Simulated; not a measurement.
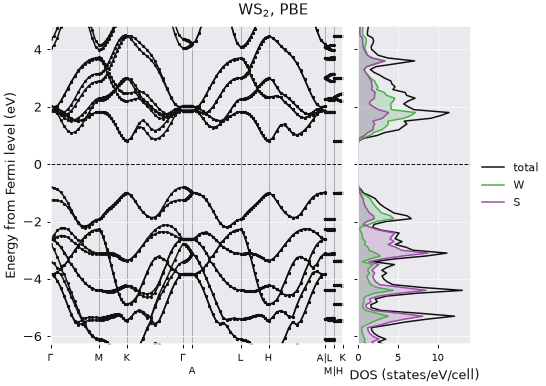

Band structure and density of states. Energies are counted from the Fermi level. The partial curves are projected on Löwdin-orthogonalised atomic shells.

What lattice type does the k path imply?

Answer. A hexagonal (primitive) lattice: the path Γ–M–K–Γ–A–L–H–A|L–M|H–K runs through the special points of its Brillouin zone.

Input of the run:

```
crystal:
  lattice:
    - [3.1878253564, 0.0, 0.0]
    - [-1.5939126782, 2.7607377414, 0.0]
    - [0.0, 0.0, 14.7051441675]
  atoms:
    - { symbol: W, position: [0.3333333333, 0.6666666667, 0.2489827228] }
    - { symbol: W, position: [0.6666666667, 0.3333333333, 0.7510172772] }
    - { symbol: S, position: [0.3333333333, 0.6666666667, 0.6441849963] }
    - { symbol: S, position: [0.6666666667, 0.3333333333, 0.1421632863] }
    - { symbol: S, position: [0.3333333333, 0.6666666667, 0.8578367137] }
    - { symbol: S, position: [0.6666666667, 0.3333333333, 0.3558150037] }
basis:
  ecutwfc: 420
kpoints:
  mp_grid: { grid: [12, 12, 2] }
  band_path:
    path:
      - [[0.0, 0.0, 0.0], [0.5, 0.0, 0.0], [0.33333333, 0.33333333, 0.0], [0.0, 0.0, 0.0], [0.0, 0.0, 0.5], [0.5, 0.0, 0.5], [0.33333333, 0.33333333, 0.5], [0.0, 0.0, 0.5]]
      - [[0.5, 0.0, 0.5], [0.5, 0.0, 0.0]]
      - [[0.33333333, 0.33333333, 0.5], [0.33333333, 0.33333333, 0.0]]
    npoints: 14
hamiltonian:
  xc: pbe
scf:
  occupations: { method: gaussian, width: 0.02 }
  n_extra_bands: 15
output:
  forces: true
  stress: true
  eigenvalues: true
  populations: true
  dos: { projected: true, de: 0.02, nscf_kmesh: { grid: [18, 18, 3] } }
  bader: true
  write_density: true
  write_potential: true
  elf: true
  volumetric_format: npy
```

Launched with:
```bash
dft run input.yaml --threads 1 --pin off --max-ram 2560MiB --backend cpu --events-out ev --progress --plain --runs-dir out
```

Metal, semiconductor or insulator, and what is the gap?

Answer. The bands leave a gap. The gap along this path is 1.61 eV and indirect, from the valence-band top at Γ to the conduction-band bottom at K; the smallest direct gap is 1.79 eV, at K.

How many bands meet at the valence-band top?

Answer. The top valence level at Γ is a single band, not degenerate (spin aside).

How much do the top valence band and the lowest conduction band disperse along the path?

Answer. The top valence band spans 1.4 eV and the lowest conduction band 1.1 eV.

What are the direct gaps at H, L and A?

Answer. The direct gaps are 1.81 eV at H, 3.75 eV at L and 2.86 eV at A.

Spin-orbit coupling is left out, which matters for W.

The PBE single point behind this (6 atoms in its input) needed 3.2 min (wall time) on one thread of Intel Xeon at 2.5 GHz (Skylake/Cascade Lake), with a peak memory of 0.64 GiB. The host was shared, and the program was a development build.
